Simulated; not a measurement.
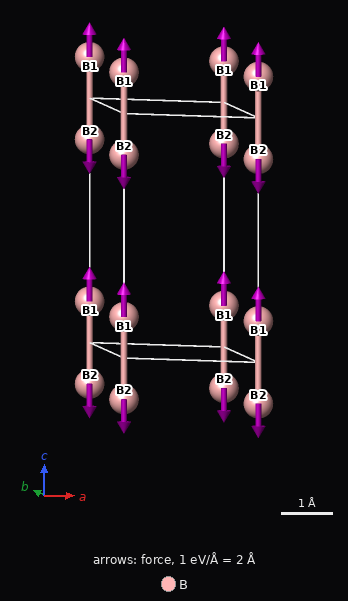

Starting geometry of solid B (a generated structure, set up in P6/mmm) (coarse preliminary run) with the computed forces as purple arrows. A ball-and-stick model of the cell of the calculation, seen slightly off an axis.

The calculation used DFT PBE, scalar-relativistic, plane waves, PAW. Set-up: plane-wave cutoff 420 eV; k-point mesh 6 × 6 × 4; occupations gaussian; smearing width 0.1 eV; no spin polarisation; cell and atoms relaxed; force threshold 0.04 eV/Å; at most 70 steps.

What follows when this structure is relaxed?

Answer. It isn't relaxed: the largest force vector, on B atoms, is 0.35 eV/Å. Measured relative to the changing cell, the final displacements run against the starting forces (cosine between the two patterns −1.00). The largest moves relative to the cell, 0.078 Å, are those of B1 and B2. B1 goes along −c. The volume changes by −47.1 %, with a = b 2.771 → 1.875 Å (−32.3 %), c 4.884 → 5.642 Å (+15.5 %). Near-neighbour distances that change, for instance: B1–B1 2.771 → 1.875 Å, B1–B2 1.651 → 1.751 Å. The space group stays P6/mmm (No. 191). Over 14 accepted moves (16 points after the start) the energy falls by 4.001 eV per cell of the calculation. Largest force component: 0.35 eV/Å at the start, 0.0053 eV/Å at the end. Pressure: −16.52 GPa at the start and 0.13 GPa at the end. At 2 points the geometry stayed and the basis and grid were re-selected for the new cell (energy shift of 1.9 meV per cell of the calculation at most each time).

Limits of the set-up: the k-point mesh may be coarse for a cell with partly filled bands.

Run time: the PBE cell relaxation behind this (2 atoms in its input) took 8.2 s of wall time on one thread of Arm Neoverse V1, with a peak memory of 0.26 GiB. Command: `dft run input.yaml --threads 1 --pin off --max-ram 2560MiB --backend cpu --events-out ev --progress --plain --runs-dir out`. The host was shared, so the time is rough. The program was a development build.
